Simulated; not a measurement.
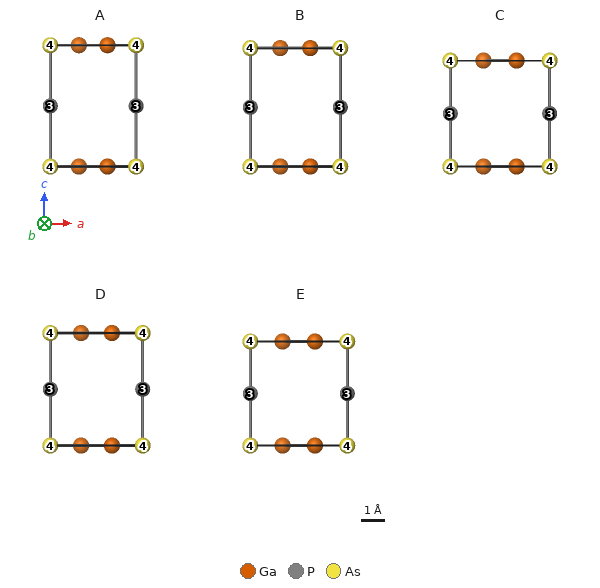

5 geometries from one relaxation of crystalline Ga2AsP (a generated structure, set up in P6/mmm) (coarse preliminary run), in shuffled order. Style: ball-and-stick. Shown: the cell of the calculation, along the b axis.

Theory: DFT PBE, scalar-relativistic, plane waves, PAW. Set-up: plane-wave cutoff 420 eV; k-point mesh 6 × 6 × 4; occupations gaussian; smearing width 0.1 eV; no spin polarisation; cell and atoms relaxed; force threshold 0.04 eV/Å; at most 70 steps.

**Order the frames from highest to lowest energy.**

A, B, D, E, C. They are steps 0, 1, 2, 4, 9, at +427 meV per atom, +218 meV per atom, +106 meV per atom, +18.3 meV per atom relative to the last. The atoms keep their places relative to the cell (all moves are under 0.005 Å). The drawn cell changes as follows: a = b 4.356 → 5.046 Å (+15.8 %), c 5.332 → 4.659 Å (−12.6 %); the volume changes by +17.3 %. Some distances before and after: As–Ga 2.515 → 2.913 Å, Ga–Ga 2.515 → 2.913 Å, As–P 2.666 → 2.329 Å. The space group stays P6/mmm (No. 191). Over 7 accepted moves (9 points after the start) the energy falls by 427 meV per atom. All forces vanish by symmetry, so only the cell relaxes. The pressure goes from 11.49 to 0.16 GPa. The SCF was repeated twice at an unchanged geometry on a basis and grid sized afresh for the cell, which shifted the energy by 7.8 meV per atom at most.

The PBE cell relaxation behind this (4 atoms in its input) took 42 s (wall time) on one thread of Intel Xeon Platinum 8259CL (Skylake/Cascade Lake), with a peak memory of 0.47 GiB. The command was `dft run input.yaml --threads 1 --pin off --max-ram 2560MiB --backend cpu --events-out ev --progress --plain --runs-dir out`. The host was shared, and the program was a development build.
